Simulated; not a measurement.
System: ZrS₂.

Calculation: relaxed lattice of one prototype by several density functionals, zero stress, symmetry kept, spin-unpolarised plane waves.

prototype 3R (MoS2) bulk; atoms in cell 3; periodic directions 3.

Predict the volume per atom by functional. The cases: PBE-D3(BJ); PBE-D4; r2SCAN+rVV10.

PBE-D3(BJ) gives 21.645 Å³, PBE-D4 22.193 Å³ and r2SCAN+rVV10 22.644 Å³.

```json
{"functional": "PBE-D3(BJ)", "volume per atom (Å³)": "21.645", "lattice constant a (Å)": "3.535", "lattice constant c (Å)": "17.997"}
{"functional": "PBE-D4", "volume per atom (Å³)": "22.193", "lattice constant a (Å)": "3.546", "lattice constant c (Å)": "18.344"}
{"functional": "r2SCAN+rVV10", "volume per atom (Å³)": "22.644", "lattice constant a (Å)": "3.565", "lattice constant c (Å)": "18.518"}
```

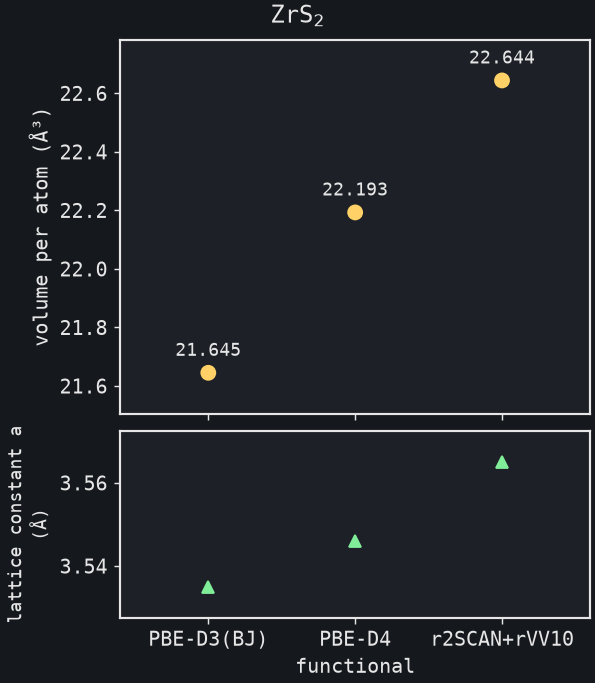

Wall time of the runs with 3 atoms in the input: PBE-D3(BJ) relaxation, 44 s; PBE-D4 relaxation, 45 s; r2SCAN+rVV10 relaxation, 2.6 min. They ran on 2 threads (processor not recorded). This isn't a like-for-like benchmark. The program was a development build.
